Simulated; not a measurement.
System: Ag2F, space group P-3m1 (No. 164), 3 atoms in the cell.

```
Ag F
1.0
     3.04610    0.00000    0.00000
    -1.52305    2.63800    0.00000
     0.00000    0.00000    5.78976
Ag F
2 1
Cartesian
  1.5231 0.8793 1.7834
  0.0000 1.7587 4.0064
  0.0000 0.0000 0.0000
```

Level of theory: DFT LDA, scalar-relativistic, plane waves, PAW, no spin polarisation, 18×18×8 k mesh.

What does the calculation give for the electronic structure? The path is Γ–M–K–Γ–A–L–H–A|L–M|H–K.

A metal: 1 band crosses the Fermi level along this path. The density of states at the Fermi level is about 0.39 per eV and cell (mean within 0.25 eV), or 0.13 per atom. By projected weight, the states within 0.3 eV of the Fermi level are Ag (80 %) and F (20 %).

The electron count is odd and the run has no spin polarisation, so a magnetic state may lie lower. The cell is at −11 GPa in this functional.

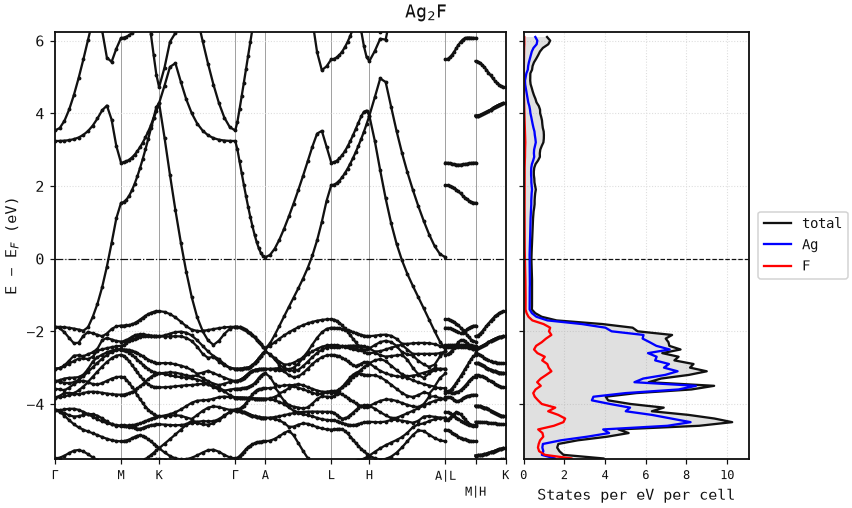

Band structure and density of states. Energies are counted from the Fermi level. The partial curves are projected on Löwdin-orthogonalised atomic shells; they sum to less than the total at higher energies, where shells without a projector contribute.

Run time: the LDA single point behind this (3 atoms in its input) needed 46 s of wall time on one thread of Arm Neoverse V2, with a peak memory of 0.63 GiB. Command: `dft run input.yaml --threads 1 --pin off --max-ram 2560MiB --backend cpu --events-out ev --progress --plain --runs-dir out`. The host was shared, so the time is rough. The program was a development build.
